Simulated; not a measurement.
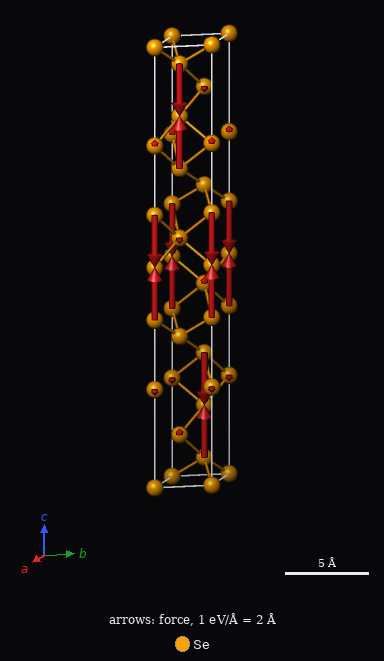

Starting geometry of a crystal of Se (a generated structure, set up in R-3m) (coarse preliminary run) with the computed forces as red arrows. Style: ball-and-stick. Shown: the conventional cell (3 times the calculation's cell), slightly off an axis. Lengths and directions refer to the drawn axes.

Method: DFT PBE, scalar-relativistic, plane waves, PAW.

The input:
```yaml
crystal:
  lattice:
    - [1.76776943, 1.02062216, 9.0776346]
    - [-1.76776943, 1.02062216, 9.0776346]
    - [0.0, -2.04124432, 9.0776346]
  atoms:
    - { symbol: Se, position: [0.5, 0.5, 0.5] }
    - { symbol: Se, position: [0.61870998, 0.61870998, 0.61870998] }
    - { symbol: Se, position: [0.38129002, 0.38129002, 0.38129002] }
    - { symbol: Se, position: [0.0, 0.0, 0.0] }
    - { symbol: Se, position: [0.776636, 0.776636, 0.776636] }
    - { symbol: Se, position: [0.223364, 0.223364, 0.223364] }
basis:
  ecutwfc: 420
kpoints:
  mp_grid: { grid: [6, 6, 6] }
hamiltonian:
  xc: pbe
scf:
  occupations: { method: gaussian, width: 0.1 }
  lower_state_search: "off"
output:
  forces: true
  stress: true
  eigenvalues: true
relax:
  adjacent_minimum: "off"
  f_tol: 0.04
  max_steps: 70
  cell: { stress_tol: 0.4 }
```

Launched with:
```bash
dft run input.yaml --threads 1 --pin off --max-ram 2560MiB --backend cpu --events-out ev --progress --plain --runs-dir out
```

**Is this structure relaxed? If not, where do the atoms go?**

It isn't relaxed: the largest force vector, on Se atoms, is 1.64 eV/Å. The final displacements have little in common with the starting forces (cosine between the two patterns −0.26). The largest moves relative to the cell, 0.54 Å, are those of Se5 and Se6. Se5 goes along +c. The volume changes by +55.5 %, with a = b 3.536 → 3.780 Å (+6.9 %), c 27.233 → 37.054 Å (+36.1 %). Among the contacts that change: Se1–Se2 3.233 → 4.614 Å, Se2–Se6 2.649 → 3.751 Å, Se2–Se3 3.315 → 3.811 Å, Se2–Se4 2.423 → 2.684 Å. Near contacts open: Se2–Se6 (2.65 → 3.75 Å), Se3–Se5 (2.65 → 3.75 Å). Bond angles that change, for instance: Se4–Se3–Se4 93.7° → 89.5°, Se2–Se4–Se3 86.3° → 90.5°, Se5–Se1–Se5 87.4° → 89.5°. The space group stays R-3m (No. 166). Over 12 accepted moves (14 points after the start) the energy falls by 842 meV per atom. The largest force component goes from 1.6 to 0.0054 eV/Å. Pressure: 47.76 GPa at the start and 0.04 GPa at the end. The SCF was repeated twice at an unchanged geometry on a basis and grid sized afresh for the cell, which shifted the energy by 12.7 meV per atom at most. The run took 3.4 min on 1 thread of Arm Neoverse V1 (shared host), peak memory 0.51 GiB.
